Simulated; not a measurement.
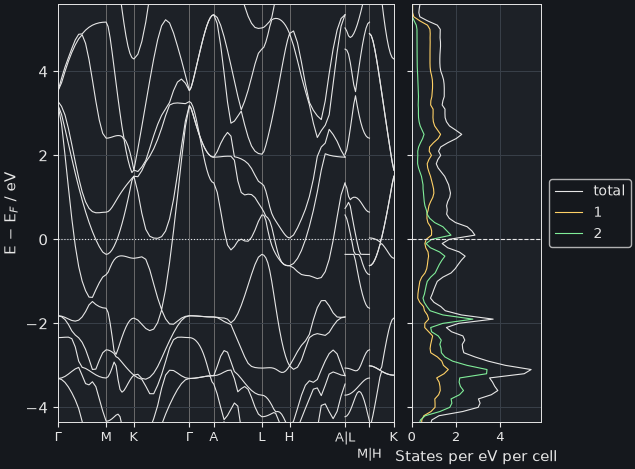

Band structure and density of states. Energies are counted from the Fermi level. The partial curves are projected on Löwdin-orthogonalised atomic shells.

The material is As₂Ru, space group P-3m1, 3 atoms in the cell, CdI2 type.

Method: DFT PBEsol, scalar-relativistic, plane waves, PAW, no spin polarisation, 12×12×6 k mesh, 420 eV cutoff.

Question: The numbered curves are projections. Which is which? The candidates: As 4p, Ru 4d.

Answer: 1 is As 4p; 2 is Ru 4d.

Question: Metal, semiconductor or insulator?

Answer: A metal: bands cross the Fermi level along this path.

The structure was built from a prototype or by substitution, so it need not be a known phase.

Timing: the PBEsol single point behind this (3 atoms in its input) took 9.5 s of wall time on 4 threads (processor not recorded). The program was a development build.
